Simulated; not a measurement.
This input was run:

```
crystal:
  lattice:
    - [0.0, 3.0538566282, 3.0538566282]
    - [3.1360053715, 0.0, 3.0538566282]
    - [3.1360053715, 3.0538566282, 0.0]
  atoms:
    - { symbol: Li, position: [0.25, 0.25, 0.25] }
    - { symbol: Li, position: [0.75, 0.75, 0.75] }
    - { symbol: Li, position: [0.5, 0.5, 0.5] }
    - { symbol: As, position: [0.0, 0.0, 0.0] }
kpoints:
  mp_grid: { grid: [8, 8, 8] }
  band_path:
    path:
      - [0.0, 0.0, 0.0]
      - [0.5, 0.0, 0.5]
      - [0.625, 0.25, 0.625]
      - [0.375, 0.375, 0.75]
      - [0.5, 0.5, 0.5]
      - [0.5, 0.25, 0.75]
      - [0.075, 0.075, 0.15]
    npoints: 1
hamiltonian:
  xc: r2scan
scf:
  occupations: { method: fixed }
  n_extra_bands: 5
output:
  forces: true
  stress: true
  eigenvalues: true
```

What will the density of states look like?

There is a gap; over the k points computed it is 1.56 eV (indirect; the smallest direct gap is 2.91 eV). The upper group of valence states starts about 3.8 eV under the valence-band top (which lies at −0.8 eV on this axis), with a gap beneath it; it holds about 6 electrons a cell. Within the window shown, the tallest peak of the filled states lies 9.9 eV under the valence-band top, at about 3.7 states per eV and cell.

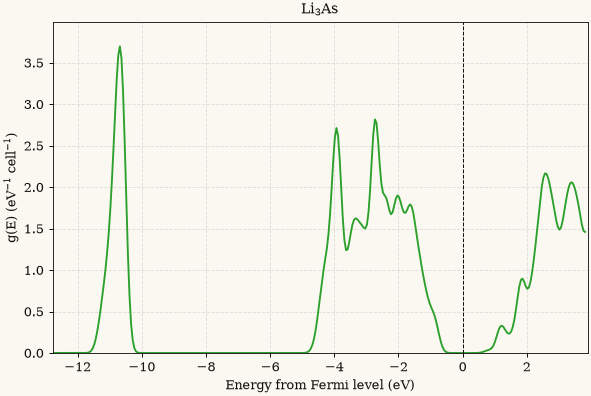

Density of states. Energies are counted from the Fermi level, put mid-gap where there is a gap. The curve is built from the levels of the k mesh with Gaussians 0.3 eV wide, which also blur the band edges.

The r2SCAN single point behind this (4 atoms in its input) took 4.9 s of wall time on 4 threads (processor not recorded). The program was a development build.
